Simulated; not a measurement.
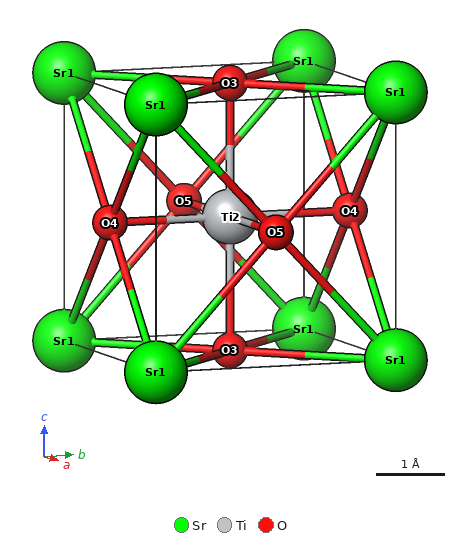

**Figure 1.** The input geometry (ball-and-stick view of the cell of the calculation, seen slightly off an axis; atoms are numbered from 1 in the order of the input).

# SrTiO3: band-structure calculation

System: SrTiO3 (P4/mmm, 5 atoms in the cell).
Method: DFT, PBE, plane waves, PAW, no spin polarisation.

The structure was built on a prototype by a generator; it need not be a known phase. The geometry comes from this level: r2SCAN (a point of a series of strains). It belongs to a series of runs on one base structure; here: epitaxial_xy strain -3.0%. Figures and captions count atoms from 1; the log counts them from 0 in places.

**Output**
```
scf.n_extra_bands = 5 over 20 filled bands (N_el = 40.0): the run solves 25 bands
Engine: dft, x86_64-unknown-linux-gnu
Pseudopotentials: kind: paw
Pseudopotential: Sr, paw, valence charge 10, recommended cutoff 420 eV (normal), Sr.paw
Pseudopotential: Ti, paw, valence charge 12, recommended cutoff 420 eV (normal), Ti.paw
Pseudopotential: O, paw, valence charge 6, recommended cutoff 420 eV (normal), O.paw
Functional definition: PBE
  parameter kappa = 0.804
  parameter beta = 0.06672455060314922
  exchange = pbe_x(kappa = kappa, mu = beta*pi^2/3)
  correlation = pbe_c(beta = beta)
Crystal: 5 atoms, lattice volume = 57.242 Å³
Basis set: ecut = 420 eV, 1109 PW (Γ), exchange–correlation on 54×54×54 points (8 copies of the dense FFT grid, shifted against one another)
Bands: 25, of which v1, the nominal top of the filled ones, is band 20 counted from 1 (19 counted from 0)
Symmetry: 16 space group operations
Space group: P4/mmm (ITA 123), of the structure as read, at distance tolerance 3.9e-5 Å
k-points: 40 of 216
Non-local potential: Sr, projectors of the file, l = 0: 3, l = 1: 2, l = 2: 2
Non-local potential: Ti, projectors of the file, l = 0: 3, l = 1: 2, l = 2: 3, l = 3: 1
Non-local potential: O, projectors of the file, l = 0: 2, l = 1: 2, l = 2: 1
PAW form: soft (Blöchl's): semilocal exchange-correlation on the pseudo side does not see the compensation charge
PAW one-centre angular grid: Sr, 110 points (default); XC on 64 Gauss nodes
PAW one-centre angular grid: Ti, 590 points (default); XC on 64 Gauss nodes
PAW one-centre angular grid: O, 110 points (default); XC on 64 Gauss nodes
Initial density: superposition of atomic densities (neutral atoms: chi_scale 0, normalization atom), corrected by the library's trained network
Initial wavefunctions: pseudopotential atomic-orbital guess
Functional: x = pbe(κ = 0.804, μ = 0.2195149727645171), c = pbe(β = 0.06672455060314922)
SCF iter   1: F=—  HF=-7754.263448 eV  |F-HF|=—  |Δ(HF+E_count)|=         —  Δρ=2.06e-3  dr2=1.20e-3  ethr=1.77e-3  ⟨swp⟩=7.5  Hψ=5262  notcnv=0
preconditioner: auto → Resta (q_TF=auto, 2.570 Å⁻¹)  ε∞=5.6  [insulator: Δε(μ)=1.845 eV  Ē_g=12.555 eV  σ=0.020 eV  W_gap=1.00  n_scr=18 (ndim 8)  ℏωp=26.9 eV  f_vac=0.000  D(μ)=0.00/eV (n_scr^D=0)  ε∞_Penn≈5.6]
SCF iter   2: F=—  HF=-7754.265977 eV  |F-HF|=—  |Δ(HF+E_count)|=   2.53e-3  Δρ=9.45e-4  dr2=1.53e-4  ethr=3.00e-6  ⟨swp⟩=3.2  Hψ=2346  notcnv=0  defer=20
SCF iter   3: F=—  HF=-7754.266094 eV  |F-HF|=—  |Δ(HF+E_count)|=   1.17e-4  Δρ=3.60e-4  dr2=2.39e-5  ethr=3.81e-7  ⟨swp⟩=2.4  Hψ=1380  notcnv=0  defer=20
SCF iter   4: F=—  HF=-7754.265547 eV  |F-HF|=—  |Δ(HF+E_count)|=   5.47e-4  Δρ=5.79e-5  dr2=1.59e-6  ethr=5.98e-8  ⟨swp⟩=2.0  Hψ=1705  notcnv=0  defer=20
SCF iter   5: F=—  HF=-7754.265548 eV  |F-HF|=—  |Δ(HF+E_count)|=   1.58e-7  Δρ=1.66e-5  dr2=1.99e-7  ethr=3.98e-9  ⟨swp⟩=2.5  Hψ=1473  notcnv=0  defer=20
SCF iter   6: F=-7754.265548 eV  HF=-7754.265548 eV  |F-HF|=2.59e-9  |Δ(HF+E_count)|=   4.99e-9  Δρ=3.29e-6  dr2=1.22e-8  ethr=2.50e-10  ⟨swp⟩=13.2  Hψ=7375  notcnv=0
SCF 1 converged in 6 iterations: F = -7754.265548 eV  dr2 = 1.22e-8
  greatest PAW one-centre occupation: 0.999 electrons in one spin orbital (limit 2), on the Ti atom at site 1 (counted from 0), in its partial waves of l = 0
```

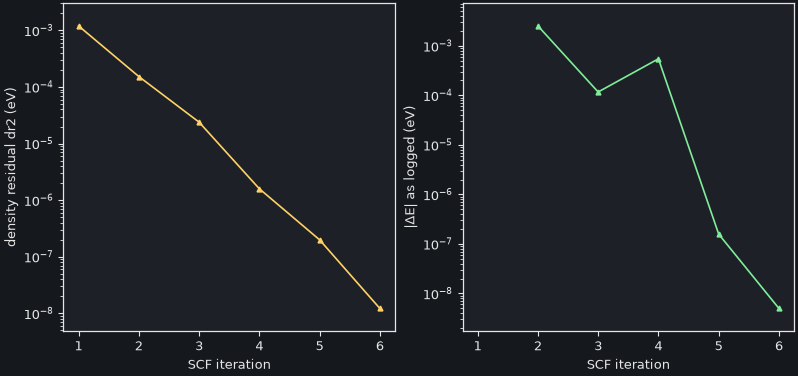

**Figure 2.** Convergence of the self-consistent field: density residual dr2 and size of the energy change against the SCF iteration. The residual falls at every step.

```
NSCF: frozen V_eff on 4 k-points
SCF converged after 6 iterations
Free energy (F): -7754.265548 eV
Harris-Foulkes:  -7754.265548 eV  (|F-HF|=2.59e-9)
Internal energy: -7754.265548 eV  (E = F + TS)
E sigma→0 (E₀):  -7754.265548 eV
Fermi energy:    11.570945 eV
--- Per-component energies (eV) ---
  E_band       = -181.949153
  E_kinetic    = 1053.734699
  E_local      = -2337.588100  (includes V_loc(G=0)·N_el)
  E_nonlocal   = 348.492568
  E_hartree    = 821.490270
  E_xc         = -497.965981
  E_vxc        = -574.299112  (∫ρ·V_xc dr)
  E_paw        = -4214.488131  (= ΣΔE_a)
  E_vpaw       = -315.276351  (= ΣTr[D̂ρ^β])
  E_aug_tail   = 0.007519  (compensation charges beyond the density's cutoff)
  E_ewald      = -2927.948389
  E_smearing   = -0.000000  (= −TS)
  E_closure    = -0.000000  (closes the sum)
  Σ components = -7754.265548   (vs F -7754.265548, Δ=0.00e0)
--- Forces (eV/Å), atoms counted from 1 ---
  atom   1  Sr    -0.00000000    -0.00000000     0.00000000
  atom   2  Ti     0.00000000     0.00000000     0.00000000
  atom   3  O      0.00000000     0.00000000     0.00000000
  atom   4  O     -0.00000000    -0.00000000     0.00000000
  atom   5  O      0.00000000     0.00000000     0.00000000
  max |Σ_I F_I| component: 3.94e-30 eV/Å
--- Stress (GPa, compression-positive) ---
       17.777173       0.000000       0.000000
        0.000000      17.777173       0.000000
        0.000000       0.000000       4.161323
  P = ⅓ Tr σ = 13.2386 GPa (132.386 kbar)
--- Band table (eV; the first three rows and the last of 40) ---
  k-point 0: bands = ["-45.6526", "-22.0305", "-21.9696", "-21.9696", "-21.9141", "-7.0392", "-6.1049", "-5.8560", "-4.0917", "-4.0124", "-4.0124", "7.5458", "7.8103", "7.8103", "9.2066", "9.3920", "9.3920", "10.2033", "10.2648", "10.2648", "12.4978", "12.4978", "12.5849", "14.9505", "15.3880"]
  k-point 1: bands = ["-45.6524", "-22.0608", "-21.9690", "-21.9690", "-21.8924", "-7.1030", "-6.0970", "-5.8181", "-4.0026", "-4.0026", "-3.9115", "7.2900", "7.7804", "7.7804", "9.0037", "9.1164", "9.1164", "9.4282", "10.1277", "10.1277", "12.6193", "13.0149", "13.0149", "15.4297", "15.7434"]
  k-point 2: bands = ["-45.6519", "-22.1075", "-21.9678", "-21.9678", "-21.8627", "-7.2617", "-6.0811", "-5.6461", "-3.9828", "-3.9828", "-3.6030", "6.7635", "7.7176", "7.7176", "8.3274", "8.6458", "8.6592", "8.6592", "9.9689", "9.9689", "12.6902", "13.8748", "13.8748", "15.4523", "16.8669"]
  k-point 39: bands = ["-45.6476", "-22.0669", "-22.0669", "-21.9612", "-21.9535", "-5.5603", "-5.5603", "-5.4982", "-4.3810", "-4.3810", "-4.2967", "5.7983", "6.0090", "6.4228", "6.5547", "6.8508", "6.8508", "10.5021", "10.5021", "10.6465", "15.2588", "15.2588", "15.5055", "17.5682", "17.5682"]
```

**File bands.tsv**
```
# k_distance	band_0	band_1	band_2	band_3	band_4	band_5	band_6	band_7	band_8	band_9	band_10	band_11	band_12	band_13	band_14	band_15	band_16	band_17	band_18	band_19	band_20	band_21	band_22	band_23	band_24
# fermi_ev = 11.570945
# lock_threshold_ev = 1e-6
# [0, 0, 0] at k_distance = 0.000000
# [0, 0.5, 0] at k_distance = 0.828994
# [0.5, 0.5, 0] at k_distance = 1.657987
# [0.5, 0.5, 0.5] at k_distance = 2.446179
# levels_relative_to = fermi_ev
# free_energy_ev = -7754.265548
# largest_residual_norms_ev = 6.727e-4 3.812e-4 4.267e-4 9.184e-4 7.818e-4 6.162e-4 9.018e-4 1.092e-3 6.247e-4 1.205e-3 1.351e-3 1.567e-3 1.554e-3 1.852e-3 1.973e-3 1.713e-3 1.906e-3 7.532e-4 2.237e-3 1.074e-3 8.713e-4 1.714e-3 1.441e-3 1.350e-3 2.537e-3
0.000000	-57.223571	-33.601437	-33.540575	-33.540575	-33.485090	-18.610138	-17.675812	-17.426963	-15.662595	-15.583347	-15.583347	-4.025141	-3.760648	-3.760648	-2.364364	-2.178949	-2.178949	-1.367604	-1.306142	-1.306142	0.926899	0.926899	1.014003	3.379568	3.817059
0.828994	-57.221498	-33.744237	-33.535925	-33.480271	-33.466920	-18.789406	-17.473310	-17.166502	-15.598594	-15.516373	-14.935381	-5.634855	-4.108661	-3.740105	-3.683552	-3.595796	-3.519886	-3.120846	-1.758611	-1.733893	1.134738	3.176603	3.188444	3.507140	6.125575
1.657987	-57.219450	-33.641160	-33.641160	-33.539644	-33.475679	-17.655854	-17.584851	-17.584851	-15.520100	-15.287269	-15.287269	-6.050433	-5.732206	-5.573194	-4.238527	-4.238527	-2.736785	-2.417803	-2.417803	-0.989249	3.191196	3.191196	3.701508	4.318676	7.269751
2.446179	-57.218501	-33.637871	-33.637871	-33.532149	-33.524427	-17.131211	-17.131211	-17.069173	-15.951902	-15.951902	-15.867648	-5.772675	-5.561925	-5.148180	-5.016224	-4.720153	-4.720153	-1.068886	-1.068886	-0.924426	3.687839	3.687839	3.934540	5.997299	5.997299
```

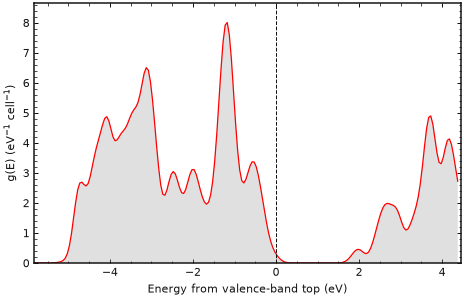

**Figure 3.** Density of states (the curve is built from the levels of the k mesh with Gaussians 0.3 eV wide, which also blur the band edges), with energies from the valence-band top. There is a gap of 1.85 eV on the k-point mesh. Small ripples come from the finite k-point mesh.

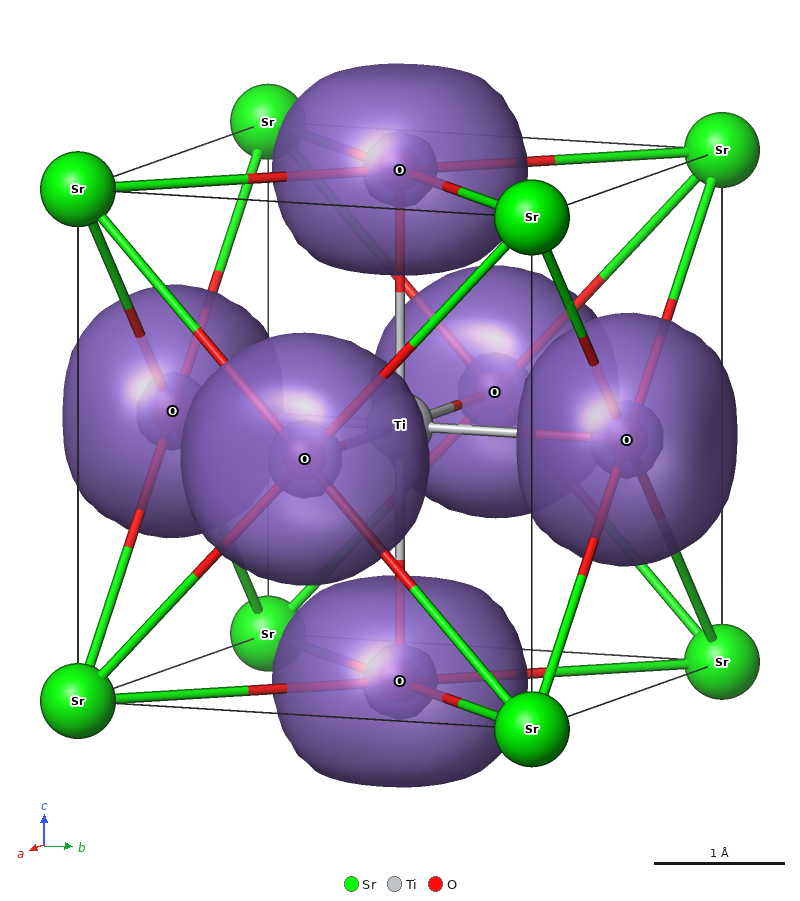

**Figure 4.** Isosurface of the ELF at 0.6 (purple), seen slightly off an axis. Only the valence region is drawn (cores and ρ < 0.01 e/Å³ removed). Sticks mark near contacts. The outline is the cell set on symmetry axes. Along the contacts the grid gives the following. Ti–O (1.89 Å): the ELF is about 0.20 at the midpoint. Sr–O (2.68 Å): the ELF is about 0.05 at the midpoint, which marks a contact without a shared pair. The plotted fields are those of the smooth pseudo-waves, so they aren't physical inside the PAW spheres.

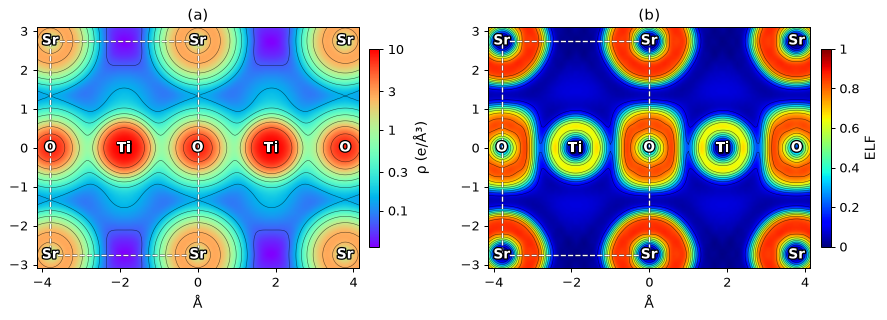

**Figure 5.** (a) valence electron density; (b) ELF on the (101) plane of the conventional cell. Ti–O (1.89 Å): the density is about 0.81 e/Å³ at the midpoint; the ELF is about 0.20 at the midpoint. Away from the nuclei the density in this plane falls to 0.04 e/Å³ at its lowest. The strong features right at Sr and Ti lie inside the PAW spheres (semicore, d or f shells) and say nothing about bonding.

The run was set up as follows.

**Input**
```yaml
crystal:
  lattice:
    - [3.7896459565, 0.0, 0.0]
    - [0.0, 3.7896459565, 0.0]
    - [0.0, 0.0, 3.9858217011]
  atoms:
    - { symbol: Sr, position: [0.0, 0.0, 0.0] }
    - { symbol: Ti, position: [0.5, 0.5, 0.5] }
    - { symbol: O, position: [0.5, 0.5, 0.0] }
    - { symbol: O, position: [0.5, 0.0, 0.5] }
    - { symbol: O, position: [0.0, 0.5, 0.5] }
kpoints:
  mp_grid: { grid: [6, 6, 6] }
  band_path:
    path: [[0.0, 0.0, 0.0], [0.0, 0.5, 0.0], [0.5, 0.5, 0.0], [0.5, 0.5, 0.5]]
    npoints: 1
hamiltonian:
  xc: pbe
scf:
  occupations: { method: fermi_dirac, width: 0.02 }
  n_extra_bands: 5
output:
  forces: true
  stress: true
  eigenvalues: true
  write_density: true
  write_potential: true
  elf: true
  volumetric_format: npy
```

Launched with:
```bash
dft run input.yaml --threads 2 --pin off --max-ram 29491MiB --backend cpu --events-out ev --progress --plain --runs-dir out
```

**Results in brief**

- outcome: converged
- space group (tolerance 0.01 Å): P4/mmm (123)
- electrons treated: 40
- free energy: −7754.2655 eV
- Fermi energy: 11.571 eV
- gap on the k-point mesh: 1.85 eV
- pressure: 13.24 GPa
- largest force (length of the vector): under 0.001 eV/Å
- hardware: 2 threads of AMD EPYC (Zen 3), 1656 GiB of memory available, shared host
- wall time: 1.6 s (CPU time 3 s)
- peak memory: 0.51 GiB
